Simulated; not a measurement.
Consider LaI₂.

```xyz
6
Lattice="3.9514 0.0000 0.0000 0.0000 3.9514 0.0000 0.0000 0.0000 15.9686" Properties=species:S:1:pos:R:3 pbc="T T T"
La    0.0000    0.0000    0.0000
La    1.9757    1.9757    7.9843
I     0.0000    0.0000    6.0853
I     1.9757    1.9757   14.0696
I     1.9757    1.9757    1.8990
I     0.0000    0.0000    9.8833
```

Space group I4/mmm; a generated structure, not necessarily the stable one; built by placing these elements on a known structure type; computed without spin polarisation.

These are results of an electronic-structure code, DFT PBE, scalar-relativistic, plane waves, PAW, not measurements.

### Predict the valence pseudo-density and electron localisation function between the atoms.

La–I (3.38 Å): ρ is about 0.16 e/Å³ halfway; the ELF peaks at about 0.75 in the valence shell of I, 1.3 Å from its nucleus, and drops to about 0.10 between the two atoms (no localised pair shows between them).

### Does the calculation make it a metal, or give it a gap?

It has no gap at the Fermi level in this calculation.

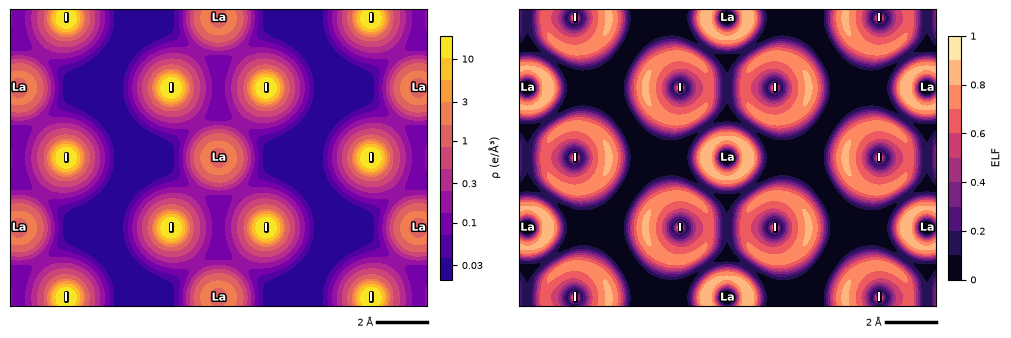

Computed valence pseudo-density and electron localisation function on the (11̄0) plane of the conventional cell, in this order. 

In a PAW calculation such maps are meaningful between the atoms, not at the nuclei.

Cost: the PBE cell relaxation behind this (3 atoms in its input) needed 50 s of wall time on 8 threads of Arm Neoverse V1, with a peak memory of 0.87 GiB. The command was `dft run input.yaml --threads 8 --pin off --max-ram 14336MiB --backend cpu --events-out ev --progress --plain --runs-dir out`. The host was shared with other jobs. The program was a development build.
